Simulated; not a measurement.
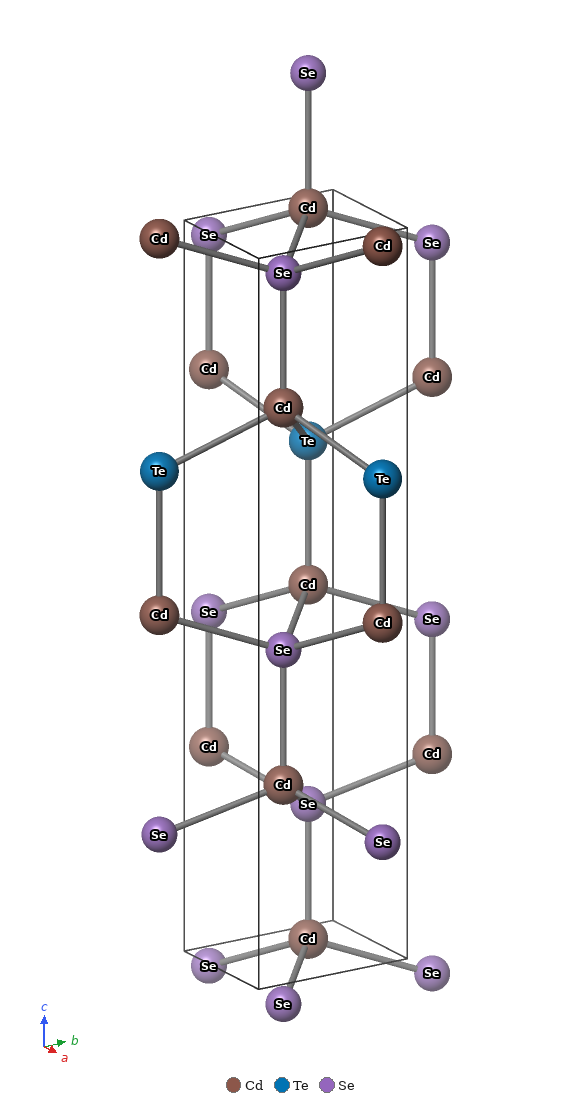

This ball-and-stick model is shown slightly off an axis. The lines enclose the conventional unit cell; boundary atoms appear with their images. Bonded neighbours in the next cells are drawn too. Cell: a = 4.46 Å, b = 4.46 Å, c = 14.56 Å, α = 90.00°, β = 90.00°, γ = 120.00°.

The structure comes from a structure type filled with these elements by a generator (whether the compound takes this form wasn't checked). Earlier steps of the study, as a rule a relaxation of our own, may have changed the cell and positions, so they can lie some per cent off the listed ones. It was run through an electronic-structure code as a DFT input.

### Summary of the structure:

Formula: Cd4TeSe3. It belongs to space group P3m1 (No. 156) and has a primitive hexagonal lattice. It has 8 atoms to the cell (4 Cd, 1 Te, 3 Se). Around each Te lie four Cd in a distorted tetrahedral arrangement at about 2.8 to 2.9 Å. Each Se is bonded to four Cd in a tetrahedral arrangement at about 2.7 Å. Numbers of bonded neighbours, as drawn: Cd 4. The bonds build a three-dimensional framework.

The numbers come from DFT PBE, scalar-relativistic, plane waves, PAW, using a 420 eV plane-wave basis, Brillouin-zone sampling on a 12×12×4 mesh, Gaussian smearing of 0.01 eV, no spin polarisation.

### What is the electronic character?

A semiconductor at this level, with a gap of 0.07 eV, direct.

### What charge does Bader's analysis assign to each element?

Cd +0.56 to +0.73 e; Te -0.52 e; Se -0.73 e.

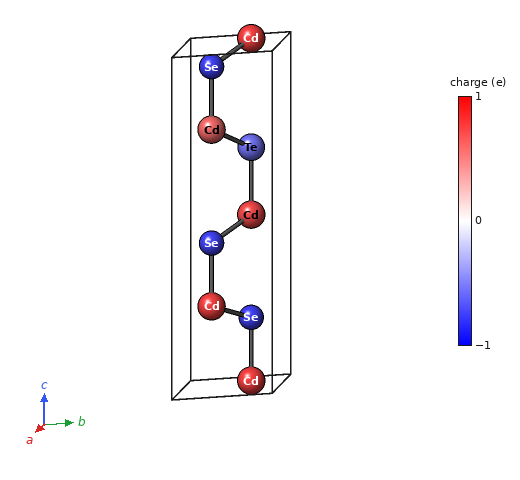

The atoms coloured by those charges. The run's cell of 8 atoms is drawn.

### Do the forces and the stress vanish for this geometry?

Yes. All forces vanish to within 0.01 eV/Å. The pressure is 0.0 GPa, close to zero.

The PBE single point behind this (8 atoms in its input) took 83 s on 4 threads of Intel Xeon 6975P-C (Granite Rapids), with a peak memory of 2.3 GiB. Command: `dft run input.yaml --threads 4 --pin off --max-ram 8192MiB --backend cpu --events-out ev --progress --plain --runs-dir out`. The host was shared, and the program was a development build.
